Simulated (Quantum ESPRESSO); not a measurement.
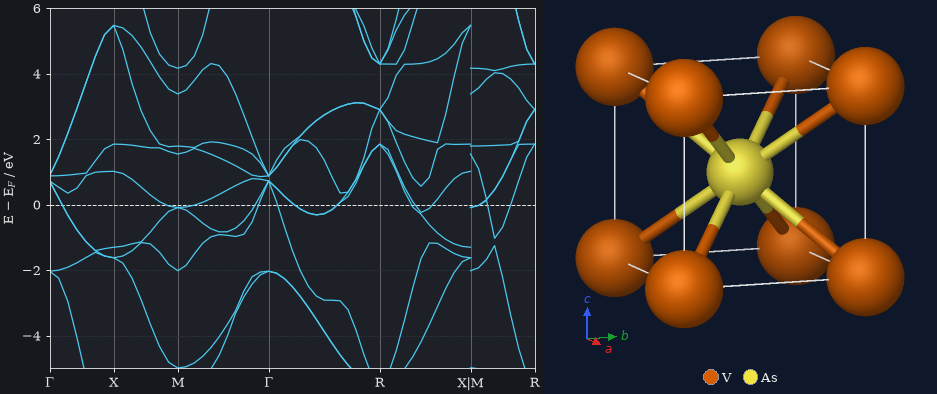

Band structure, beside the structure. Energies are counted from the Fermi level.

Calculation on CsCl-type VAs, space group Pm-3m, 2 atoms in the cell; cubic a = 3.068 Å.

Method: LDA, PseudoDojo 0.4.1 SR LDA standard, collinear spin, ferromagnetic start that ends with little or no moment, no spin-orbit coupling, 9×9×9 k mesh, 1143 eV cutoff, Fermi-Dirac smearing of 0.05 eV (Quantum ESPRESSO 7.5).

Question: Is there a gap at the Fermi level?

Answer: A metal: bands cross the Fermi level along this path.

Question: Which levels at Γ lie nearest to the Fermi level?

Answer: At Γ the nearest levels lie 2.03 eV below and 0.73 eV above the Fermi level.

Spin-orbit coupling is left out, which matters for As. The cell is at −10 GPa in this functional. The cell was built by a generator and needn't be a form met in nature. Bands are joined in order of energy, so crossings between the computed points show as kinks or gaps.

The LDA band structure behind this (2 atoms in its input) took 3.4 min of wall time on one thread of Arm Neoverse V1. The host was shared with other jobs.
